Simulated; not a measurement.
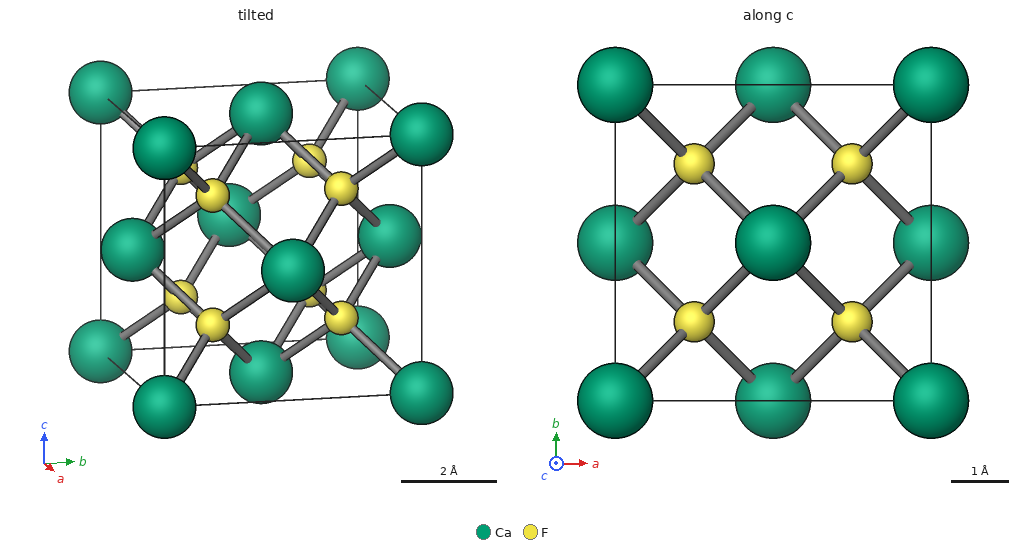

The figure gives a ball-and-stick picture of the atoms, viewed slightly off an axis and along the c axis. The frame is the conventional unit cell; atoms at its boundary are shown with their periodic copies.

CaF$_{2}$, space group Fm-3m (No. 225), a = 5.60 Å, b = 5.60 Å, c = 5.60 Å, α = 90.00°, β = 90.00°, γ = 90.00°.

Method used: unnamed code, DFT, r2SCAN, plane waves, PAW. It ran with wavefunction cutoff 500 eV, k-points about 0.32 Å⁻¹ apart, no spin polarisation.

### What is the band gap, if any?

An insulator at this level, with a gap of 7.52 eV, indirect; the smallest direct gap is 7.76 eV.

### How large is ε∞?

ε∞ averages 2.1.

Starting structure: a structure type filled with these elements by a generator (whether the compound takes this form wasn't checked). The cell was then strained or its atoms displaced on purpose. It was run through an electronic-structure code as a DFT input.

Run time: the run behind this (3 atoms in its input) took 5.4 s of wall time on 2 threads of AMD EPYC 7R13 (Zen 3), with a peak memory of 0.88 GiB. The host was shared, so the time is rough. The program was a development build.
